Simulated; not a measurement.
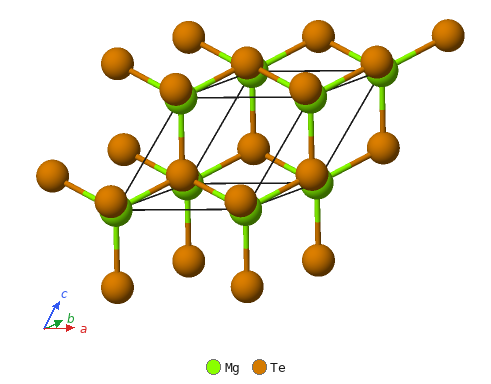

This ball-and-stick model is shown from a general direction. The frame is the simulation cell; atoms at its boundary are shown with their periodic copies. Some neighbours outside the box are added.

The calculation's input:
```yaml
crystal:
  lattice:
    - [0.0, 3.2331115453, 3.2331115453]
    - [3.2331115453, 0.0, 3.2331115453]
    - [3.2331115453, 3.2331115453, 0.0]
  atoms:
    - { symbol: Mg, position: [0.0, 0.0, 0.0] }
    - { symbol: Te, position: [0.25, 0.25, 0.25] }
kpoints:
  mp_grid: { grid: [6, 6, 6] }
hamiltonian:
  xc: r2scan
scf:
  occupations: { method: fixed }
dielectric: {}
```
Run as:
```sh
dft run input.yaml --threads 2 --pin off --max-ram 20275MiB --backend cpu --events-out ev --progress --plain --runs-dir out
```

Setup: unnamed code, DFT, r2SCAN, plane waves, PAW; E_cut = 500 eV, k-grid 6×6×6, no spin polarisation.

Q: Classify it as metallic or gapped, with the value.

A: An insulator at this level, with a gap of 3.10 eV, direct.

Q: Give the high-frequency dielectric constant.

A: ε∞ averages 5.0.

It derives from a structure type filled with these elements by a generator (whether the compound takes this form wasn't checked). Earlier steps of the study, as a rule a relaxation of our own, may have changed the cell and positions, so they can lie some per cent off the listed ones. An electronic-structure calculation with the program was run on it.

The run behind this (2 atoms in its input) needed 41 s on 2 threads of AMD EPYC 7R13 (Zen 3), with a peak memory of 1.2 GiB. The host was shared with other jobs. The program was a development build.
